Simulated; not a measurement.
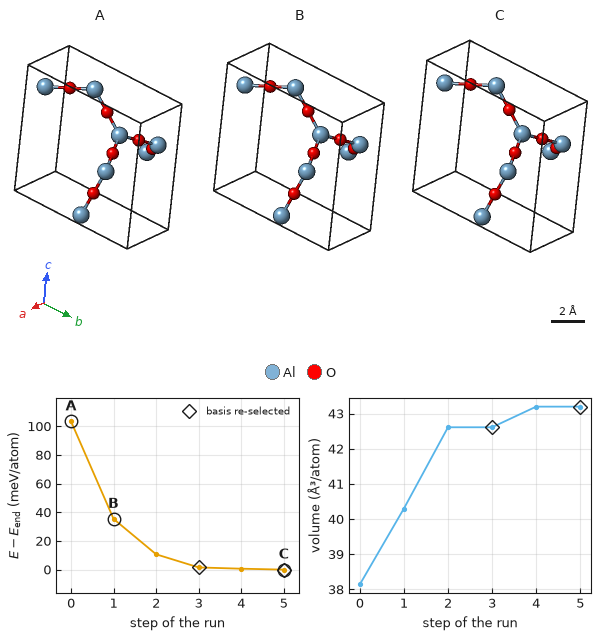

Frames of a relaxation of crystalline Al₂O₃ (a generated structure, set up in I4_132) (coarse preliminary run), marked on the history of the run. Style: ball-and-stick. Shown: the cell of the calculation, slightly off an axis.

The calculation used an electronic-structure code, DFT PBE, scalar-relativistic, plane waves, PAW. (plane-wave cutoff 420 eV; k-point mesh 4 × 4 × 4; occupations gaussian; smearing width 0.1 eV; no spin polarisation; cell and atoms relaxed; force threshold 0.04 eV/Å; at most 70 steps)

> What happens along the run?

The atoms keep their places relative to the cell (all moves are under 0.005 Å). The drawn cell changes as follows: a = b = c 7.913 → 8.248 Å (+4.2 %); the volume changes by +13.3 %. Near-neighbour distances that change, for instance: Al–O 1.615 → 1.684 Å. The space group stays I4_132 (No. 214). After 3 accepted moves (5 points after the start) the energy has fallen by 103 meV per atom. All forces vanish by symmetry, so only the cell relaxes. The pressure goes from 7.11 to 0.11 GPa. The SCF was repeated twice at an unchanged geometry on a basis and grid sized afresh for the cell, which shifted the energy by 9.2 meV per atom at most. Energy changes below include the shifts from bases selected anew. From step 0 to 1: volume +5.7 %, energy −68.0 meV per atom. From step 1 to 5: volume +7.2 %, energy −35.4 meV per atom.

Timing: the PBE cell relaxation behind this (10 atoms in its input) needed 50 s (wall time) on one thread of Arm Neoverse V2, with a peak memory of 0.52 GiB. The command was `dft run input.yaml --threads 1 --pin off --max-ram 2560MiB --backend cpu --events-out ev --progress --plain --runs-dir out`. The host was shared with other jobs. The program was a development build.
